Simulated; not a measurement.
**SiO$_{2}$: geometry relaxation**

System: SiO$_{2}$ (Cc, 12 atoms in the cell).
Method: DFT PBE, scalar-relativistic, plane waves, PAW, no spin polarisation.

The structure was made by a generator, so it may or may not be a known phase. Figures and captions count atoms from 1; the log counts them from 0 in places.

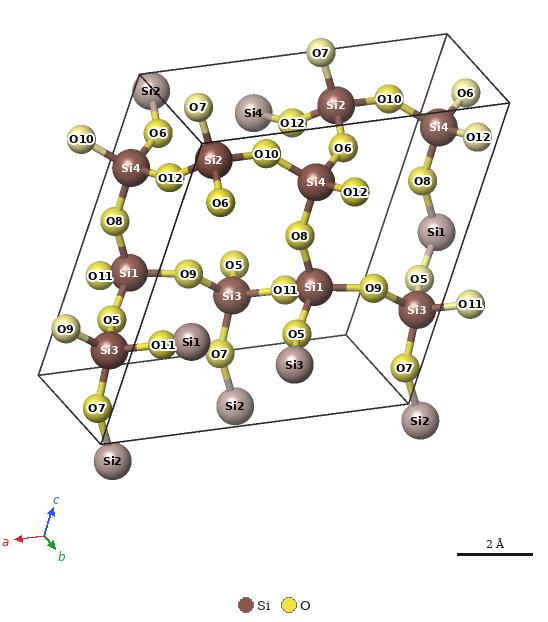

The starting structure (ball-and-stick view of the cell 2 times as large as that of the calculation, set on its symmetry axes, seen at an oblique angle; neighbours outside the cell are drawn fainter; atoms are numbered from 1 in the order of the input). Near neighbours in the crystal (not all of them lie inside the picture): Si has 4 O at 1.62 to 1.63 Å; O has 2 Si at 1.62 to 1.63 Å.

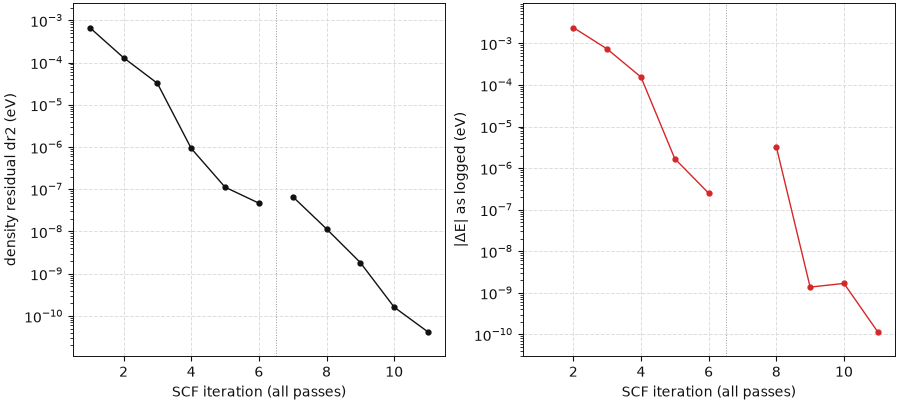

Convergence of the self-consistent field: density residual dr2 and size of the energy change against the SCF iteration. The dotted lines part the SCF passes of the relaxation: geometry steps, rejected trials and re-solves on a re-selected basis. The passes take 6 and 5 iterations.

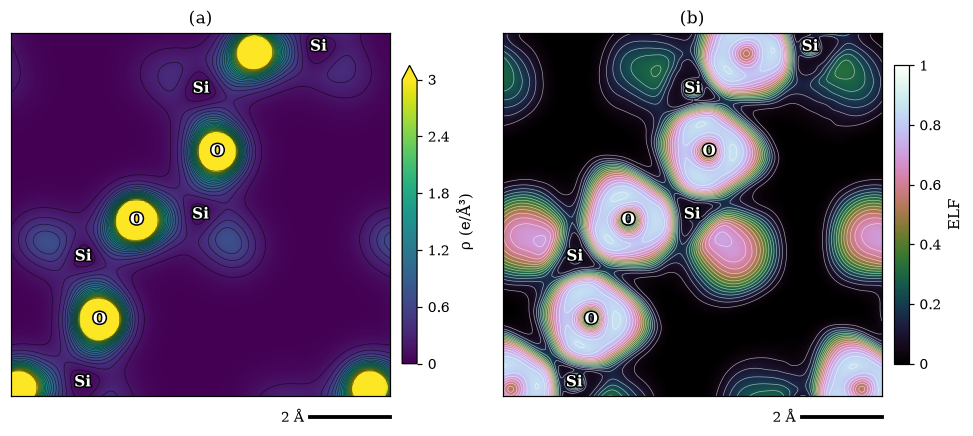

(a) valence charge density (pseudo); (b) electron localisation function on the (010) plane of the conventional cell. The section cuts through Si and O sites. Si–O (1.62 Å): ρ at the midpoint is about 1.2 e/Å³; the ELF peaks at about 0.85 between the atoms (a polar covalent bond). The density dies away to nearly zero in the voids. The plotted fields are those of the smooth pseudo-waves, so they aren't physical inside the PAW spheres.

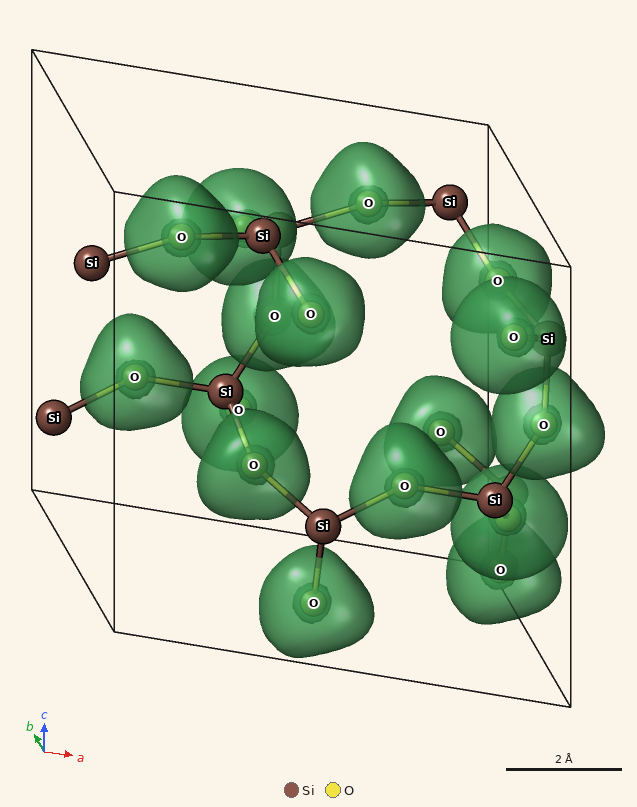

Isosurface of the electron localisation function at 0.65 (green), seen at an oblique angle. Core shells and regions of very low density are left out. Sticks mark near contacts. The outline is the cell set on symmetry axes. Along the contacts the grid gives the following. Si–O (1.62 Å): the ELF peaks at about 0.85 between the atoms, which marks a shared but strongly polarised pair.

These pictures come from the run below.

## The input
```yaml
crystal:
  lattice:
    - [4.370616, -2.5744709, 0.0]
    - [4.370616, 2.5744709, 0.0]
    - [-2.8710182, 0.0, 8.3586095]
  atoms:
    - { symbol: Si, position: [0.648802, 0.101212, 0.375886] }
    - { symbol: Si, position: [0.101212, 0.648802, 0.875886] }
    - { symbol: Si, position: [0.268493, 0.730713, 0.250687] }
    - { symbol: Si, position: [0.730713, 0.268493, 0.750687] }
    - { symbol: O, position: [0.501897, 0.381823, 0.27756] }
    - { symbol: O, position: [0.826455, 0.945981, 0.802162] }
    - { symbol: O, position: [0.220279, 0.748281, 0.063561] }
    - { symbol: O, position: [0.748281, 0.220279, 0.563561] }
    - { symbol: O, position: [0.405709, 0.968247, 0.359343] }
    - { symbol: O, position: [0.968247, 0.405709, 0.859343] }
    - { symbol: O, position: [0.945981, 0.826455, 0.302162] }
    - { symbol: O, position: [0.381823, 0.501897, 0.77756] }
basis:
  ecutwfc: 420
kpoints:
  mp_grid: { grid: [6, 6, 4] }
hamiltonian:
  xc: pbe
scf:
  occupations: { method: gaussian, width: 0.02 }
output:
  forces: true
  stress: true
  eigenvalues: true
  write_density: true
  write_potential: true
  elf: true
  volumetric_format: npy
relax:
  adjacent_minimum: "off"
  f_tol: 0.01
  max_steps: 80
  cell: { stress_tol: 0.05 }
```

Command:
```bash
dft run input.yaml --threads 4 --pin off --max-ram 8192MiB --backend cpu --events-out ev --progress --plain --runs-dir out
```

## The program's output
```
Engine: dft, aarch64-unknown-linux-gnu
Pseudopotentials: kind: paw
Pseudopotential: Si, paw, valence charge 4, recommended cutoff 420 eV (normal), Si.paw
Pseudopotential: O, paw, valence charge 6, recommended cutoff 420 eV (normal), O.paw
Functional definition: PBE
  parameter kappa = 0.804
  parameter beta = 0.06672455060314922
  exchange = pbe_x(kappa = kappa, mu = beta*pi^2/3)
  correlation = pbe_c(beta = beta)
Crystal: 12 atoms, lattice volume = 188.103 Å³
Basis set: ecut = 420 eV, 3679 PW (Γ), exchange–correlation on 72×72×120 points (8 copies of the dense FFT grid, shifted against one another)
Bands: 44, of which v1, the nominal top of the filled ones, is band 32 counted from 1 (31 counted from 0)
Symmetry: 2 space group operations
Space group: Cc (ITA 9), of the structure as read, at distance tolerance 5.7e-5 Å
k-points: 47 of 144 (time reversal used)
Non-local potential: Si, projectors of the file, l = 0: 2, l = 1: 2, l = 2: 2
Non-local potential: O, projectors of the file, l = 0: 2, l = 1: 2, l = 2: 1
PAW form: soft (Blöchl's): semilocal exchange-correlation on the pseudo side does not see the compensation charge
PAW one-centre angular grid: Si, 110 points (default); XC on 64 Gauss nodes
PAW one-centre angular grid: O, 110 points (default); XC on 64 Gauss nodes
Initial density: superposition of atomic densities (neutral atoms: chi_scale 0, normalization atom), corrected by the library's trained network
Initial wavefunctions: pseudopotential atomic-orbital guess
Functional: x = pbe(κ = 0.804, μ = 0.2195149727645171), c = pbe(β = 0.06672455060314922)
SCF iter   1: F=—  HF=-7096.399657 eV  |F-HF|=—  |Δ(HF+E_count)|=         —  Δρ=9.44e-4  dr2=6.73e-4  ethr=1.77e-3  ⟨swp⟩=7.8  Hψ=11014  notcnv=0  defer=47
preconditioner: auto → Resta (q_TF=auto, 2.280 Å⁻¹)  ε∞=2.7  [insulator: Δε(μ)=5.546 eV  Ē_g=16.414 eV  σ=0.020 eV  W_gap=1.00  n_scr=36 (ndim 8)  ℏωp=21.7 eV  f_vac=0.271  D(μ)=0.00/eV (n_scr^D=0)  ε∞_Penn≈2.7]
SCF iter   2: F=—  HF=-7096.402067 eV  |F-HF|=—  |Δ(HF+E_count)|=   2.41e-3  Δρ=4.76e-4  dr2=1.30e-4  ethr=1.05e-6  ⟨swp⟩=2.7  Hψ=4502  notcnv=0  defer=224
SCF iter   3: F=—  HF=-7096.402801 eV  |F-HF|=—  |Δ(HF+E_count)|=   7.34e-4  Δρ=2.04e-4  dr2=3.22e-5  ethr=2.03e-7  ⟨swp⟩=2.0  Hψ=3023  notcnv=0  defer=224
SCF iter   4: F=—  HF=-7096.402956 eV  |F-HF|=—  |Δ(HF+E_count)|=   1.55e-4  Δρ=2.77e-5  dr2=9.27e-7  ethr=5.04e-8  ⟨swp⟩=2.0  Hψ=3338  notcnv=0  defer=224
SCF iter   5: F=—  HF=-7096.402957 eV  |F-HF|=—  |Δ(HF+E_count)|=   1.68e-6  Δρ=8.50e-6  dr2=1.12e-7  ethr=1.45e-9  ⟨swp⟩=2.0  Hψ=2934  notcnv=0  defer=224
SCF iter   6: F=-7096.402958 eV  HF=-7096.402958 eV  |F-HF|=3.40e-8  |Δ(HF+E_count)|=   2.49e-7  Δρ=5.84e-6  dr2=4.68e-8  ethr=1.56e-10  ⟨swp⟩=17.4  Hψ=16433  notcnv=0
SCF 1 converged in 6 iterations: F = -7096.402958 eV  dr2 = 4.68e-8
  greatest PAW one-centre occupation: 0.861 electrons in one spin orbital (limit 2), on the O atom at site 9 (counted from 0), in its partial waves of l = 0
relax step   1: F+E_penalty+E_count = -7096.40295763 eV  Δ(F+E_penalty+E_count) = +0.000e0 eV  max|allowed force component| = 5.939e-3 eV/Å  Δτ_max = 0.0000 Å  P = -0.016 GPa  Ω = 188.103 Å³  (6 SCF iters, dr2 threshold 1.00e-7 eV, accepted)
Initial density: handed on by an earlier stage of this run
Initial wavefunctions: pseudopotential atomic-orbital guess (no wavefunctions were taken with the density)
iter 1 solved again at ethr=3.04e-7 eV; its pass at ethr=3.10e-3 eV (dr2=1.94e-4 eV) is discarded
SCF iter   1: F=—  HF=-7096.402961 eV  |F-HF|=—  |Δ(HF+E_count)|=         —  Δρ=7.42e-6  dr2=6.68e-8  ethr=3.04e-7  ⟨swp⟩=4.3  Hψ=16399  notcnv=0
eigensolver tolerance schedule: the retry pair's looser diagonalisation over-reported the residual by 2909.62 of it (diagonalisation noise at 0.40 of the residual, at the tolerance the schedule requests for it); recorded, not acted on — ethr = c·dr2/N_el stays at c = 1.0e-1
preconditioner: auto → Resta (q_TF=auto, 2.280 Å⁻¹)  ε∞=2.7  [insulator: Δε(μ)=5.555 eV  Ē_g=16.419 eV  σ=0.020 eV  W_gap=1.00  n_scr=36 (ndim 8)  ℏωp=21.7 eV  f_vac=0.269  D(μ)=0.00/eV (n_scr^D=0)  ε∞_Penn≈2.7]
SCF iter   2: F=—  HF=-7096.402958 eV  |F-HF|=—  |Δ(HF+E_count)|=   3.25e-6  Δρ=3.06e-6  dr2=1.15e-8  ethr=1.04e-10  ⟨swp⟩=3.2  Hψ=4838  notcnv=0
SCF iter   3: F=—  HF=-7096.402958 eV  |F-HF|=—  |Δ(HF+E_count)|=   1.37e-9  Δρ=1.22e-6  dr2=1.83e-9  ethr=1.80e-11  ⟨swp⟩=2.0  Hψ=3071  notcnv=0
SCF iter   4: F=—  HF=-7096.402958 eV  |F-HF|=—  |Δ(HF+E_count)|=   1.68e-9  Δρ=3.30e-7  dr2=1.61e-10  ethr=2.86e-12  ⟨swp⟩=2.0  Hψ=3363  notcnv=0
SCF iter   5: F=-7096.402958 eV  HF=-7096.402958 eV  |F-HF|=6.37e-12  |Δ(HF+E_count)|=  1.14e-10  Δρ=1.98e-7  dr2=4.17e-11  ethr=1.00e-12  ⟨swp⟩=7.5  Hψ=9939  notcnv=0
SCF 2 converged in 5 iterations: F = -7096.402958 eV  dr2 = 4.17e-11
relax step   2: F+E_penalty+E_count = -7096.40295766 eV  Δ(F+E_penalty+E_count) = -2.767e-8 eV  max|allowed force component| = 5.944e-3 eV/Å  Δτ_max = 0.0000 Å  P = -0.016 GPa  Ω = 188.103 Å³  stress off target by 2.16e-2 GPa  SCF on the basis re-selected at this cell (its energy is not comparable with the rows above)  (5 SCF iters)
basis re-selected at this cell: Δ(F+E_penalty+E_count) = -2.767e-8 eV, ΔP = -0.000 GPa vs the last step (what re-selecting the basis moved, of the pressure what is left beyond the Pulay correction that the steps carried, after the strain that the cell walked since its last selection, with what the two solves' SCF thresholds leave and, on support functions, any second-order correction that the steps lacked; it is no measure of the basis error at this ecutwfc). This SCF's stress stands 2.16e-2 GPa from its target on what of the cell is left free (relax.cell.stress_tol is 5.00e-2 GPa) and its largest allowed force component is 5.94e-3 eV/Å (relax.f_tol is 1.00e-2 eV/Å): within both
SCF converged after 5 iterations
Free energy (F): -7096.402958 eV
Harris-Foulkes:  -7096.402958 eV  (|F-HF|=6.37e-12)
Internal energy: -7096.402958 eV  (E = F + TS)
E sigma→0 (E₀):  -7096.402958 eV
Fermi energy:    3.413591 eV
--- Per-component energies (eV) ---
  E_band       = -396.721269
  E_kinetic    = 1605.407820
  E_local      = -4805.997603  (includes V_loc(G=0)·N_el)
  E_nonlocal   = 479.311007
  E_hartree    = 1788.310489
  E_xc         = -815.398686
  E_vxc        = -946.191107  (∫ρ·V_xc dr)
  E_paw        = -3324.528011  (= ΣΔE_a)
  E_vpaw       = -305.893309  (= ΣTr[D̂ρ^β])
  E_aug_tail   = 0.020769  (compensation charges beyond the density's cutoff)
  E_ewald      = -2023.528743
  E_smearing   = -0.000000  (= −TS)
  E_closure    = 0.000000  (closes the sum)
  Σ components = -7096.402958   (vs F -7096.402958, Δ=0.00e0)
--- Forces (eV/Å), atoms counted from 1 ---
  atom   1  Si     0.00052122     0.00247885     0.00076933
  atom   2  Si     0.00052122    -0.00247885     0.00076933
  atom   3  Si    -0.00046769     0.00167523     0.00056550
  atom   4  Si    -0.00046769    -0.00167523     0.00056550
  atom   5  O      0.00082922    -0.00118018    -0.00594378
  atom   6  O     -0.00178204     0.00163316     0.00451263
  atom   7  O      0.00115869    -0.00021786    -0.00023117
  atom   8  O      0.00115869     0.00021786    -0.00023117
  atom   9  O     -0.00025918    -0.00103179     0.00032663
  atom  10  O     -0.00025918     0.00103179     0.00032663
  atom  11  O     -0.00178204    -0.00163316     0.00451263
  atom  12  O      0.00082922     0.00118018    -0.00594378
  max |Σ_I F_I| component: 1.72e-6 eV/Å
--- Stress (GPa, compression-positive) ---
       -0.010697       0.000000      -0.000992
        0.000000      -0.021617       0.000000
       -0.000983       0.000000      -0.015039
  P = ⅓ Tr σ = -0.0158 GPa (-0.158 kbar)
--- Band table (eV; the first three rows and the last of 47) ---
  k-point 0: bands = ["-18.6154", "-18.1982", "-17.2417", "-16.6338", "-16.6278", "-16.6179", "-16.5817", "-16.5629", "-8.7962", "-7.7545", "-5.5895", "-5.0223", "-4.9702", "-4.9486", "-4.6290", "-4.6150", "-2.2874", "-1.9533", "-1.8319", "-1.5661", "-1.5344", "-1.1524", "-1.1301", "-1.1076", "-1.0991", "-1.0624", "-0.2791", "-0.2642", "-0.0013", "0.2618", "0.4911", "0.5949", "6.1909", "8.3571", "9.2566", "9.5114", "9.6741", "10.3639", "10.5277", "10.6671", "10.7537", "11.2903", "11.6897", "11.9230"]
  k-point 1: bands = ["-18.5707", "-18.2860", "-17.1232", "-16.6870", "-16.6321", "-16.6258", "-16.5819", "-16.5762", "-8.6692", "-7.9463", "-5.4593", "-5.0544", "-4.9611", "-4.9218", "-4.6672", "-4.6515", "-2.1552", "-1.9450", "-1.8363", "-1.5732", "-1.5550", "-1.3221", "-1.1312", "-1.1154", "-1.1032", "-1.0801", "-0.2084", "-0.1847", "0.0368", "0.2695", "0.4582", "0.5087", "6.4251", "7.8141", "9.4588", "9.6628", "9.7976", "10.1949", "10.5806", "10.6949", "10.8904", "11.0806", "11.9583", "12.0820"]
  k-point 2: bands = ["-18.4470", "-18.4470", "-16.8863", "-16.8863", "-16.6286", "-16.6286", "-16.5814", "-16.5814", "-8.3368", "-8.3368", "-5.2231", "-5.2231", "-4.9004", "-4.9004", "-4.7077", "-4.7077", "-1.9448", "-1.9448", "-1.7229", "-1.7229", "-1.5591", "-1.5591", "-1.1277", "-1.1277", "-1.0953", "-1.0953", "-0.1305", "-0.1305", "0.2024", "0.2024", "0.4027", "0.4027", "7.0327", "7.0327", "9.6146", "9.6146", "10.0087", "10.0087", "10.7023", "10.7023", "11.1408", "11.1408", "11.7391", "11.7391"]
  k-point 46: bands = ["-18.0640", "-18.0640", "-17.3920", "-17.3920", "-16.6373", "-16.6373", "-16.6111", "-16.6111", "-7.5168", "-7.5168", "-5.9974", "-5.9974", "-4.5494", "-4.5494", "-4.4488", "-4.4488", "-2.2986", "-2.2986", "-1.9983", "-1.9983", "-1.6200", "-1.6200", "-1.1109", "-1.1109", "-0.8818", "-0.8818", "-0.2956", "-0.2956", "-0.1710", "-0.1710", "0.3360", "0.3360", "8.6680", "8.6680", "9.7808", "9.7808", "9.9086", "9.9086", "10.3776", "10.3776", "10.8637", "10.8637", "11.7130", "11.7130"]
--- Relaxed structure (1 steps of the walk, 1 accepted, 1 SCFs on fresh bases) ---
  F+E_penalty+E_count = -7096.40295766 eV   max|allowed force component| = 5.944e-3 eV/Å   (the final SCF, on the basis selected at the relaxed cell)
  cell:  # Å, volume = 188.1025 Å³
    - [4.370616, -2.5744709, 0.0]
    - [4.370616, 2.5744709, 0.0]
    - [-2.8710182, 0.0, 8.3586095]
  atoms:
    - { symbol: Si, position: [0.648802, 0.101212, 0.375886] }
    - { symbol: Si, position: [0.10121200000000002, 0.6488020000000001, 0.875886] }
    - { symbol: Si, position: [0.268493, 0.730713, 0.250687] }
    - { symbol: Si, position: [0.730713, 0.268493, 0.750687] }
    - { symbol: O, position: [0.501897, 0.38182299999999997, 0.27756] }
    - { symbol: O, position: [0.826455, 0.9459810000000001, 0.802162] }
    - { symbol: O, position: [0.22027899999999997, 0.748281, 0.063561] }
    - { symbol: O, position: [0.7482810000000001, 0.22027899999999997, 0.563561] }
    - { symbol: O, position: [0.40570899999999993, 0.9682469999999999, 0.359343] }
    - { symbol: O, position: [0.9682470000000001, 0.40570900000000004, 0.8593429999999999] }
    - { symbol: O, position: [0.9459810000000001, 0.826455, 0.302162] }
    - { symbol: O, position: [0.381823, 0.501897, 0.77756] }
```

## Trajectory as extended XYZ (Å, eV, eV/Å), 2 frames, from step=1 to step=2
```
12
Lattice="4.3706 -2.5745 0.0000 4.3706 2.5745 0.0000 -2.8710 0.0000 8.3586" Properties=species:S:1:pos:R:3:forces:R:3 step=1 energy=-7096.40296 pressure_GPa=-0.02
Si    2.1988   -1.4098    3.1419    0.0006   0.0025   0.0008
Si    0.7633    1.4098    7.3212    0.0006  -0.0025   0.0008
Si    3.6474    1.1900    2.0954   -0.0005   0.0016   0.0005
Si    2.2119   -1.1900    6.2747   -0.0005  -0.0016   0.0005
O     3.0655   -0.3091    2.3200    0.0008  -0.0012  -0.0059
O     5.4436    0.3077    6.7050   -0.0018   0.0016   0.0045
O     4.0507    1.3593    0.5313    0.0012  -0.0002  -0.0002
O     2.6152   -1.3593    4.7106    0.0012   0.0002  -0.0002
O     4.9734    1.4482    3.0036   -0.0003  -0.0010   0.0004
O     3.5378   -1.4482    7.1829   -0.0003   0.0010   0.0004
O     6.8791   -0.3077    2.5257   -0.0018  -0.0016   0.0045
O     1.6300    0.3091    6.4993    0.0008   0.0012  -0.0059
12
Lattice="4.3706 -2.5745 0.0000 4.3706 2.5745 0.0000 -2.8710 0.0000 8.3586" Properties=species:S:1:pos:R:3:forces:R:3 step=2 energy=-7096.40296 pressure_GPa=-0.02
Si    2.1988   -1.4098    3.1419    0.0005   0.0025   0.0008
Si    0.7633    1.4098    7.3212    0.0005  -0.0025   0.0008
Si    3.6474    1.1900    2.0954   -0.0005   0.0017   0.0006
Si    2.2119   -1.1900    6.2747   -0.0005  -0.0017   0.0006
O     3.0655   -0.3091    2.3200    0.0008  -0.0012  -0.0059
O     5.4436    0.3077    6.7050   -0.0018   0.0016   0.0045
O     4.0507    1.3593    0.5313    0.0012  -0.0002  -0.0002
O     2.6152   -1.3593    4.7106    0.0012   0.0002  -0.0002
O     4.9734    1.4482    3.0036   -0.0003  -0.0010   0.0003
O     3.5378   -1.4482    7.1829   -0.0003   0.0010   0.0003
O     6.8791   -0.3077    2.5257   -0.0018  -0.0016   0.0045
O     1.6300    0.3091    6.4993    0.0008   0.0012  -0.0059
```

## Summary

- outcome: converged
- space group (tolerance 0.01 Å): Cc (9)
- electrons treated: 64
- free energy: −7096.4030 eV
- Fermi energy: 3.414 eV
- gap on the k-point mesh: 5.55 eV
- pressure: −0.02 GPa
- final volume: 188.10 Å³
- largest force (length of the vector) at the end: 0.006 eV/Å
- final cell: a = 5.072 Å, b = 5.072 Å, c = 8.838 Å, α = 106.25°, β = 106.25°, γ = 61.00°
- hardware: 4 threads of Arm Neoverse V1, 24 GiB of memory available, shared host
- wall time: 22 s (CPU time 86 s)
- peak memory: 0.65 GiB
